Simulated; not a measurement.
Input

```
crystal:
  lattice:
    - [3.434222913, 0.0, 0.0]
    - [-1.7171114565, 2.9741242849, 0.0]
    - [0.0, 0.0, 31.4682406024]
  atoms:
    - { symbol: W, position: [0.3333333333, 0.6666666667, 0.2885919724] }
    - { symbol: Se, position: [0.6666666667, 0.3333333333, 0.3396645741] }
    - { symbol: Te, position: [0.6666666667, 0.3333333333, 0.2297513842] }
  periodic: [true, true, false]
kpoints:
  mp_grid: { grid: [12, 12, 1] }
  band_path:
    path: [[0.0, 0.0, 0.0], [0.5, 0.0, 0.0], [0.3333333333, 0.3333333333, 0.0]]
    npoints: 1
hamiltonian:
  xc: r2scan
scf:
  occupations: { method: fixed }
  n_extra_bands: 4
output:
  forces: true
  stress: true
  eigenvalues: true
  write_density: true
  write_potential: true
  elf: true
  volumetric_format: npy
```

Run with:

```sh
dft run input.yaml --threads 2 --pin off --max-ram 29491MiB --backend cpu --events-out ev --progress --plain --runs-dir out
```

Started from the 2H monolayer (Janus) prototype, which need not be the ambient phase.

The calculation used DFT, r2SCAN, plane waves, PAW.

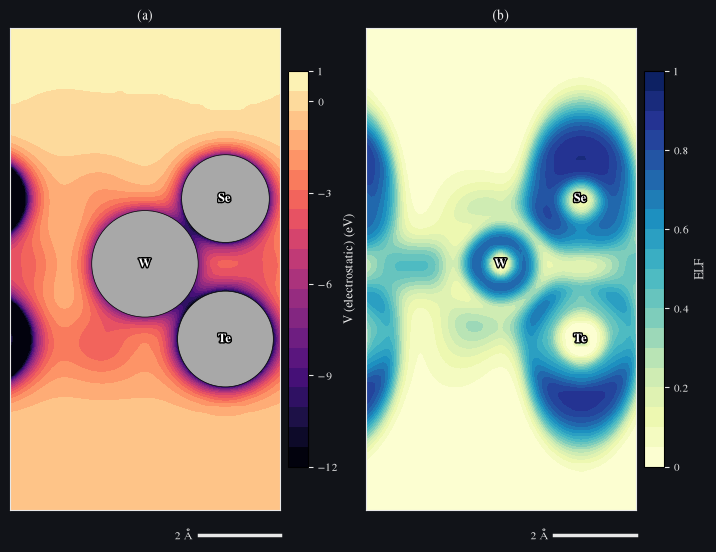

TeWSe (slab). (a) electrostatic potential (local pseudopotential plus Hartree) felt by an electron; (b) ELF on the (110) plane of the calculation cell, a cut from vacuum to vacuum. Grey discs cover the atomic cores in the potential map.

### What does the map show?

The plane passes through W, Se and Te nuclei. W–Se (2.55 Å): the ELF is about 0.55 at the midpoint. Te–W (2.71 Å): the ELF peaks at about 0.65 between the atoms. The features right at W lie inside the PAW spheres, where the map follows smoothed inner orbitals and isn't to be read closely.

The r2SCAN single point behind this (3 atoms in its input) took 20 s (wall time) on 2 threads of AMD EPYC 7R13 (Zen 3), with a peak memory of 1.4 GiB. The host was shared, and the program was a development build.
